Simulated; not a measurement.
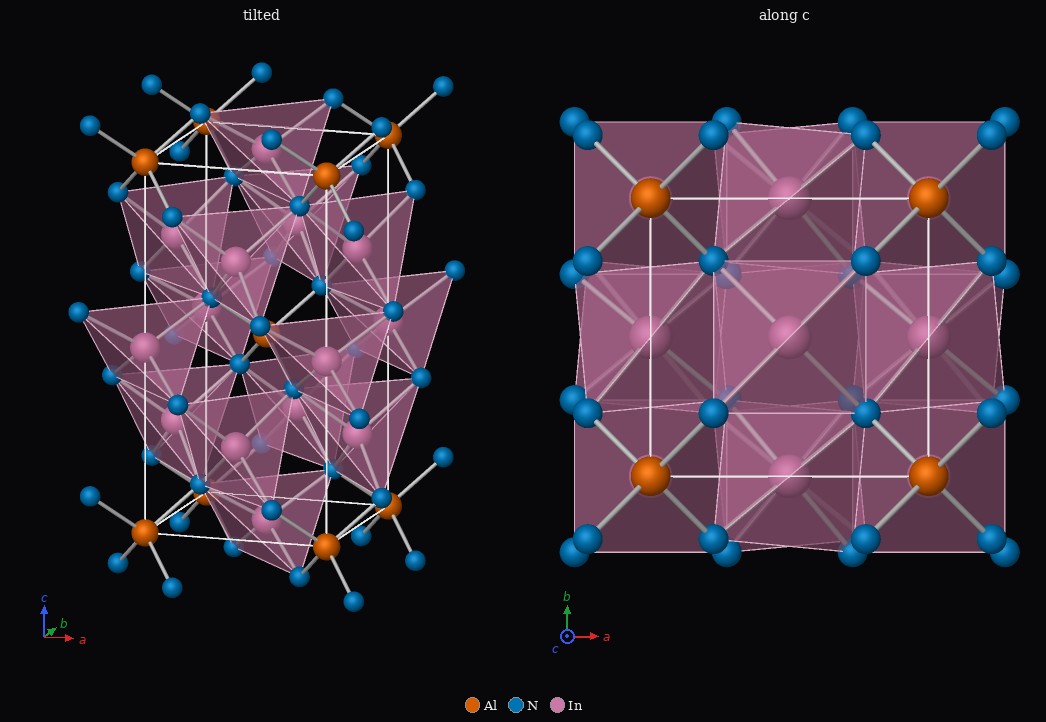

Polyhedral representation of a periodic structure, projected slightly off an axis and along the c axis. Thin lines show the conventional unit cell, with boundary atoms drawn in all their periodic places. Some atoms of the next cells are drawn as well.

AlIn$_{3}$N$_{4}$, space group I-42m (No. 121), a = 4.844 Å, b = 4.844 Å, c = 9.614 Å, α = 90.00°, β = 90.00°, γ = 90.00°. The structure comes from a structure type filled with these elements by a generator (whether the compound takes this form wasn't checked). Earlier steps of the study may have refined or changed the cell and positions. It was run through an electronic-structure code as a DFT input.

This one geometry was computed with an electronic-structure code (DFT, plane waves, PAW) at five levels of theory: r2SCAN, PBE, PBE0, PBE with spin-orbit coupling and HSE06. It was relaxed beforehand with r2SCAN.

Which level gives the highest pressure at this volume, and what does that say about its equilibrium volume?

Answer. Highest: PBE (4.1 GPa) and PBE with spin-orbit coupling (4.0 GPa), which points to the largest equilibrium volume. Lowest, with the smallest volume: PBE0 (-1.4 GPa) and HSE06 (-1.2 GPa). Levels within 0.5 GPa of each other can't be told apart.

How does the band gap change with the level of theory?

Answer. PBE with spin-orbit coupling: a gap of 0.48 eV, direct; PBE: a gap of 0.48 eV, direct; r2SCAN: a gap of 0.80 eV, direct; HSE06: a gap of 1.48 eV, direct; PBE0: a gap of 2.12 eV, direct.

Collect the results in a table.

Answer.
| level | cutoff (eV) | k-mesh of the run's cell | gap (eV) | pressure (GPa) |
| --- | --- | --- | --- | --- |
| r2SCAN | 500 | 8×8×8 | 0.80 | 0.0 |
| PBE | 420 | 8×8×8 | 0.48 | 4.1 |
| PBE0 | 420 | 4×4×4 | 2.12 | -1.4 |
| PBE with spin-orbit coupling | 420 | 8×8×8 | 0.48 | 4.0 |
| HSE06 | 420 | 4×4×4 | 1.48 | -1.2 |

Gaps are taken on the k-mesh, the band path or extra points of each run.

Cost: 5 timed runs behind this (inputs of 8 atoms) needed 17 to 55 s of wall time each (median 25 s), on 2 threads of AMD EPYC 7R13 (Zen 3), plus one NVIDIA H100 GPU for 3 of the runs. Of these: PBE band structure, 19 s on 2 threads; r2SCAN single point, 25 s on 2 threads; PBE0 single point, 51 s on one NVIDIA H100 GPU, with 2 threads; HSE06 single point, 55 s on one NVIDIA H100 GPU, with 2 threads. The times give a sense of scale, and aren't a controlled comparison. The hosts were shared with other jobs. The program was a development build.
